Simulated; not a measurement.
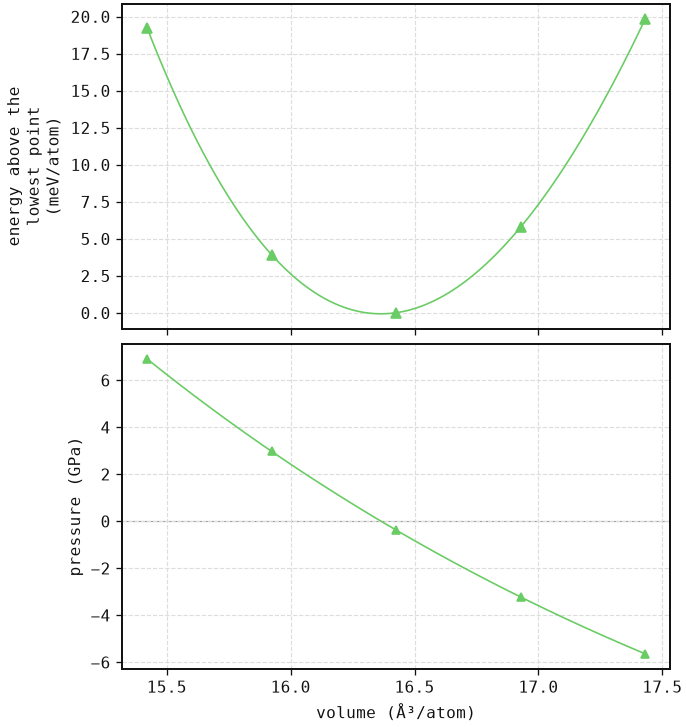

The figure shows the energy above the lowest point and pressure against volume for SnO, space group Fm-3m (No. 225) (one of a set of cubic test structures, which need not be the stable phase).

Method: equation of state of a cubic crystal from periodic Kohn-Sham density functional theory without spin, third-order Birch-Murnaghan fit to the free energies; pressure corrected for the finite basis (development build). Level: r2SCAN.

- structure type: rock salt
- atoms in cell: 2
- space group number: 225
- lattice centring: face-centred primitive
- k mesh: 12×12×12
- occupation method: Fermi–Dirac
- occupation width: 0.1 eV
- wave cutoff: 280 eV
- datasets: all-electron datasets
- density tolerance: 1e−09 eV
- bands: 14
- density cutoff ratio: 7
- nucleus: point
- search for lower states: default

Give the fitted equation-of-state parameters.

A third-order Birch–Murnaghan fit gives V0 = 16.36 Å³/atom, B0 = 102 GPa and B′ = 4.3.

Read off the course of the pressure.

It falls from 6.9 GPa at volume 15.42 Å³/atom to −5.6 GPa at 17.43 Å³/atom, and changes sign near 16.37 Å³/atom.

Note: cubic model structure, not the ambient form.
